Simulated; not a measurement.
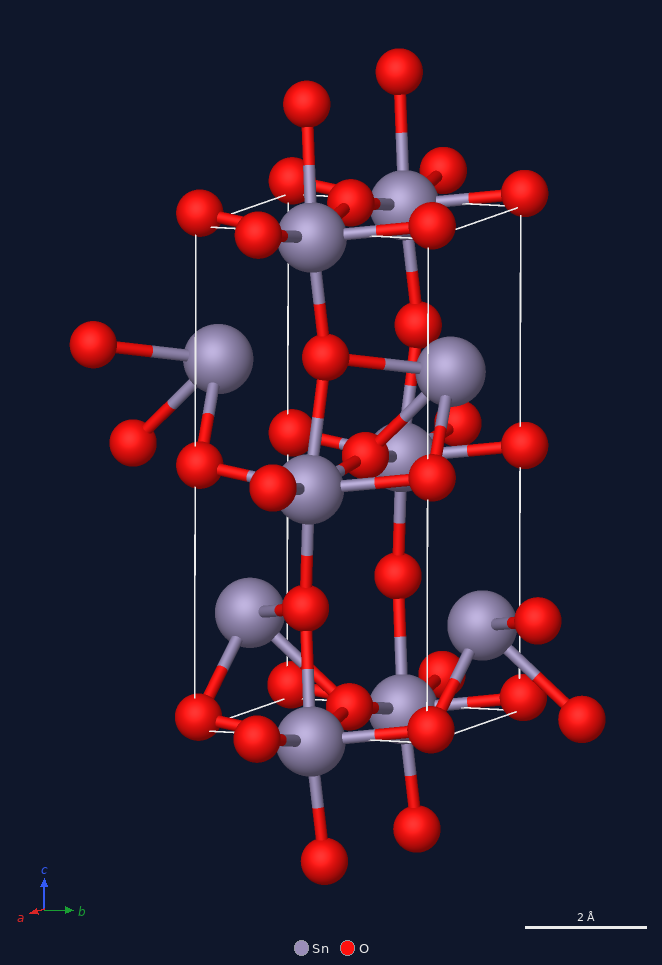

A ball-and-stick picture of a crystal structure, seen slightly off an axis. The lines enclose the conventional unit cell; boundary atoms appear with their images. Some neighbours outside the box are added. Cell: a = 4.17 Å, b = 4.13 Å, c = 8.41 Å, α = 90.00°, β = 90.40°, γ = 90.00°.

The structure comes from a structure type filled with these elements by a generator (whether the compound takes this form wasn't checked). Earlier steps of the study may have refined or changed the cell and positions. It was run through an electronic-structure code as a DFT input.

Question: State composition, symmetry and coordination.

Answer: Composition: Sn2O3. It takes space group Pc (No. 7) on a primitive monoclinic lattice. It has 10 atoms to the cell (4 Sn, 6 O). The coordination shell of O holds three Sn at about 2.0 to 2.3 Å. Sn takes two kinds of site: 2a with three O in a trigonal pyramidal arrangement at about 2.2 Å; 2a with six O in a distorted octahedral arrangement at about 2.0 to 2.2 Å. The bonds build a three-dimensional framework.

Level of theory and settings: DFT PBE, scalar-relativistic, plane waves, PAW, plane waves up to 420 eV, k-grid 10×10×4, Gaussian smearing of 0.01 eV, no spin polarisation.

Question: Predict the gap.

Answer: A semiconductor at this level, with a gap of 0.20 eV, indirect.

Question: State the Bader charges by element.

Answer: Sn +1.36 to +2.43 e; O -1.26 e.

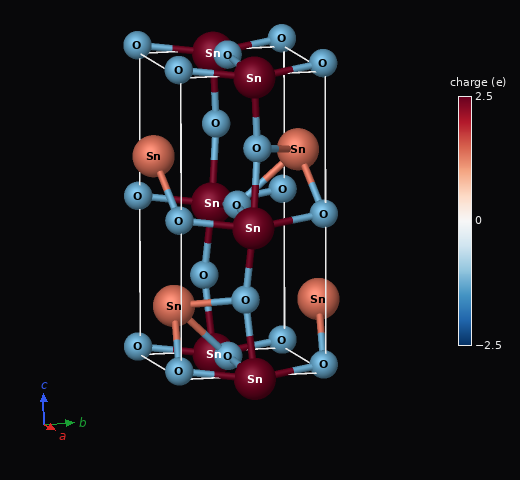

The atoms coloured by those charges. The run's cell of 10 atoms is drawn.

Question: Is the structure relaxed at this level of theory?

Answer: Yes. The largest force is 0.01 eV/Å. The pressure is 0.0 GPa, close to zero.

Timing: the PBE single point behind this (10 atoms in its input) needed 13 min on one thread of Arm Neoverse V1, with a peak memory of 1.5 GiB. The command was `dft run input.yaml --threads 1 --pin off --max-ram 2560MiB --backend cpu --events-out ev --progress --plain --runs-dir out`. The host was shared with other jobs. The program was a development build.
